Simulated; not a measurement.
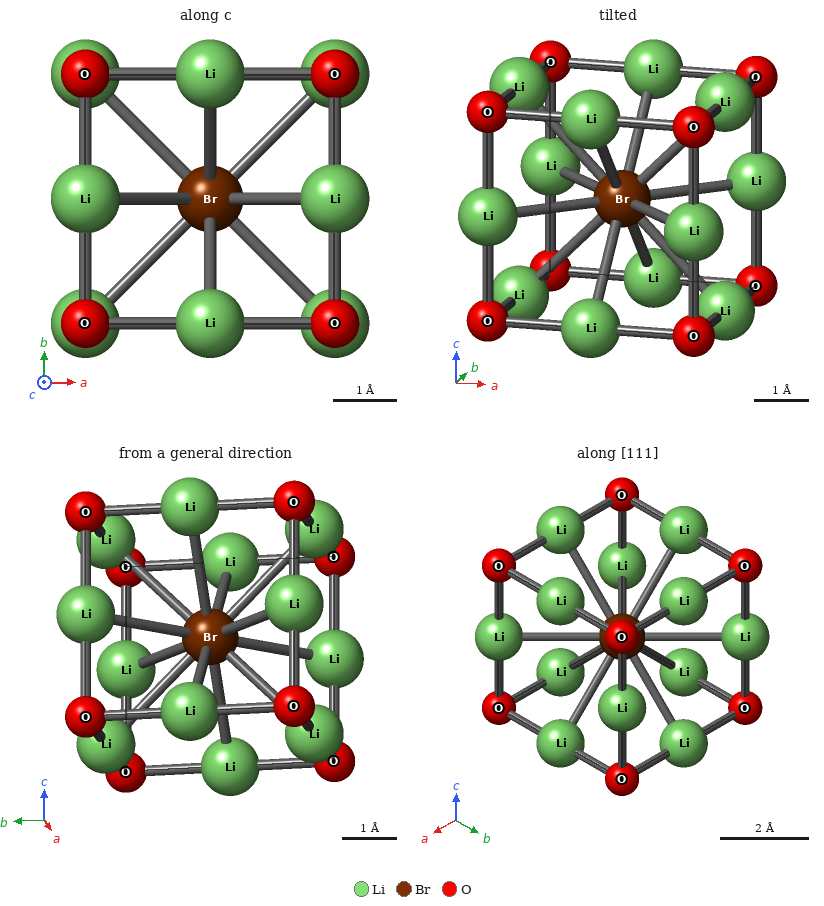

Ball-and-stick model, viewed along the c axis, slightly off an axis, from a general direction and along [111]. The conventional unit cell is outlined; an atom on or near a face, edge or corner is repeated at each equivalent position.

A stick is drawn for Br–Li up to 3.22 Å, Li–O up to 2.51 Å (cut-off distances).

> What composition does the cell have?

Li3BrO. The cell holds 3 Li, 1 Br, 1 O, counting shared atoms by their share.

> To which lattice type does it belong?

Primitive cubic.

> Which space group does it belong to?

Pm-3m (No. 221), with Li on 3d, Br on 1b and O on 1a.

> Which known structure type is this?

Cubic antiperovskite.

> To which atoms is each Br bonded?

Each Br has twelve Li in a cuboctahedral arrangement at about 2.8 Å.

> What kind of network do the bonds form?

The bonds build a three-dimensional framework.

Starting structure: a structure based on an entry of the Crystallography Open Database. This is the structure after a relaxation with DFT PBE, scalar-relativistic, plane waves, PAW.

Timing: the PBE cell relaxation behind this (5 atoms in its input) took 6.8 s of wall time on one thread of Arm Neoverse V2, with a peak memory of 0.38 GiB. Command: `dft run input.yaml --threads 1 --pin off --max-ram 2048MiB --backend cpu --events-out ev --progress --plain --runs-dir out`. The host was shared, and the program was a development build.
